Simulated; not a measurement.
The compound is MoSe₂ (space group R3m, No. 160), taken as the input geometry of an electronic-structure calculation (not necessarily at equilibrium); the starting structure was generated, so it need not be a known form of this composition.

```cif
data_structure
_symmetry_space_group_name_H-M 'R3m:H'
_symmetry_Int_Tables_number 160
_cell_length_a 3.3083
_cell_length_b 3.3083
_cell_length_c 19.5994
_cell_angle_alpha 90.000
_cell_angle_beta 90.000
_cell_angle_gamma 120.000
_cell_volume 185.77
loop_
_atom_site_label
_atom_site_type_symbol
_atom_site_symmetry_multiplicity
_atom_site_Wyckoff_symbol
_atom_site_fract_x
_atom_site_fract_y
_atom_site_fract_z
_atom_site_occupancy
Mo1 Mo 3 a 0.00000 0.00000 0.00002 1
Se1 Se 3 a 0.33333 0.66667 0.24884 1
Se2 Se 3 a 0.66667 0.33333 0.08447 1
```

Bonds are taken as Mo–Se below 2.8 Å. Simplification: prune 0- and 1-connected atoms, fold 2-connected ones into links.

Derive the underlying net.

The result is a binodal (3,6)-connected, two-periodic (layers) net: Se is a 3-connected node; Mo is a 6-connected node, in the ratio 2:1. It is the net of the trigonal-prismatic layers of 2H-MoS2. The layers lie parallel to (001).

```json
{"node": "Se", "links": "3", "point symbol": "4³", "coordination sequence": "3 13 9 24 15 36"}
{"node": "Mo", "links": "6", "point symbol": "4³·6¹²", "coordination sequence": "6 6 18 12 30 18"}
```

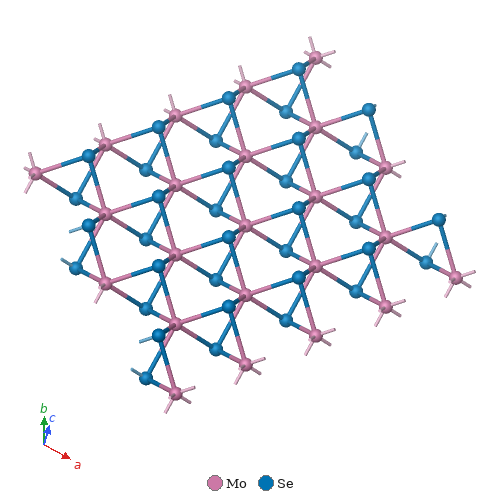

Nodes are coloured by topological kind. One layer is drawn. Short stubs are edges that leave the cut-out.

Run time: the HSE06 single point behind this (3 atoms in its input) took 33 s (wall time) on 4 threads of Arm Neoverse N1. Command: `dft run input.yaml --threads 4 --pin off --max-ram 3686MiB --backend cpu --events-out ev --progress --plain --runs-dir out`. The host was shared, so the time is rough. The program was a development build.
